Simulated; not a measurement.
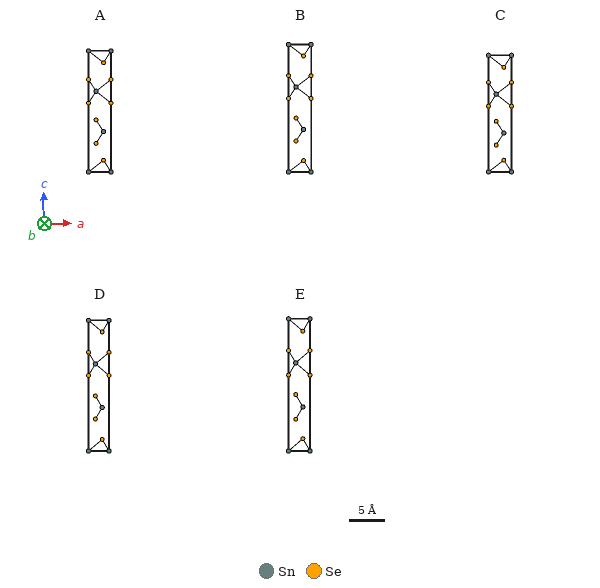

5 geometries from one relaxation of crystalline SnSe₂ (built on the 3R (MoS2) bulk type), in shuffled order. The picture is a ball-and-stick view of the conventional cell (3 times the calculation's cell), seen along the b axis. Lengths and directions refer to the drawn axes.

These are results of an electronic-structure code, DFT, PBE-D3(BJ), plane waves, PAW, not measurements. (plane-wave cutoff 420 eV; k-point mesh 8 × 8 × 8; occupations fermi dirac; smearing width 0.02 eV; no spin polarisation; cell and atoms relaxed; force threshold 0.005 eV/Å)

### Put them in the order of the run, from the start to the converged end.

D, E, B, A, C. They are steps 0, 1, 2, 3, 10, at +285 meV per atom, +82.2 meV per atom, +45.7 meV per atom, +11.6 meV per atom relative to the last. Over 8 accepted moves (10 points after the start) the energy falls by 285 meV per atom. The largest force component goes from 1.6 to 0.0013 eV/Å. Pressure: 17.43 GPa at the start and 0.01 GPa at the end. At 2 points the geometry stayed and the basis and grid were re-selected for the new cell (energy shift of 1.2 meV per atom at most each time). The largest move relative to the cell is that of a Se atom, 0.24 Å along −c. Largest moves by element: Se 0.24 Å, Sn 0.02 Å. Cell: a = b 3.447 → 3.854 Å (+11.8 %), c 19.008 → 16.961 Å (−10.8 %). Volume +11.5 %. Among the contacts that change: Se–Se 3.575 → 3.124 Å, Se–Sn 2.607 → 2.834 Å, Se–Sn 2.607 → 2.804 Å. Bond angles that change, for instance: Se–Sn–Se 80.4° → 75.7°, Sn–Se–Sn 82.8° → 86.8°, Se–Sn–Se 82.8° → 86.8°. The space group stays R3m (No. 160).

Run time: the PBE-D3(BJ) relaxation behind this (3 atoms in its input) took 92 s of wall time on 2 threads of Arm Neoverse V1, with a peak memory of 0.48 GiB. The command was `dft run input.yaml --threads 2 --pin off --max-ram 2211MiB --backend cpu --events-out ev --progress --plain --runs-dir out`. The host was shared, so the time is rough. The program was a development build.
